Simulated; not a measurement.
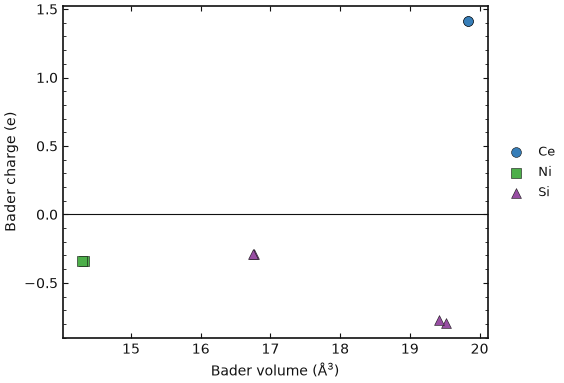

Bader charges of the atoms (positive: electrons lost), against the volumes of their basins.

Calculation on CeSi2Ni, space group Cmcm (No. 63), 8 atoms in the cell.

DFT with r2SCAN, PAW plane waves, Ueff = 6.41 eV on Ce f, spin-polarised, 5×5×5 k mesh, 500 eV cutoff, Fermi-Dirac smearing of 0.1 eV.

Which way does charge flow, and how much?

The Bader charges are Ce +1.41 e, Ni −0.34 e and Si from −0.79 to −0.29 e. Summed over the cell, Ce gives up most (2.8 e) and Si takes most (2.1 e).

Are all Si atoms alike?

The charges of the Si atoms differ by up to 0.50 e, so they sit on unlike sites.

The run may have settled in a state above the lowest, so this need not be the ground state. The structure was built from a prototype or by substitution, so it need not be a known phase. Some starting moments didn't survive the run.

Timing: the run behind this (8 atoms in its input) took 9.3 min of wall time on one thread (processor not recorded). The command was `dft run input.yaml --threads 1 --pin off --max-ram 2560MiB --backend cpu --events-out ev --progress --plain --runs-dir out`. The program was a development build.
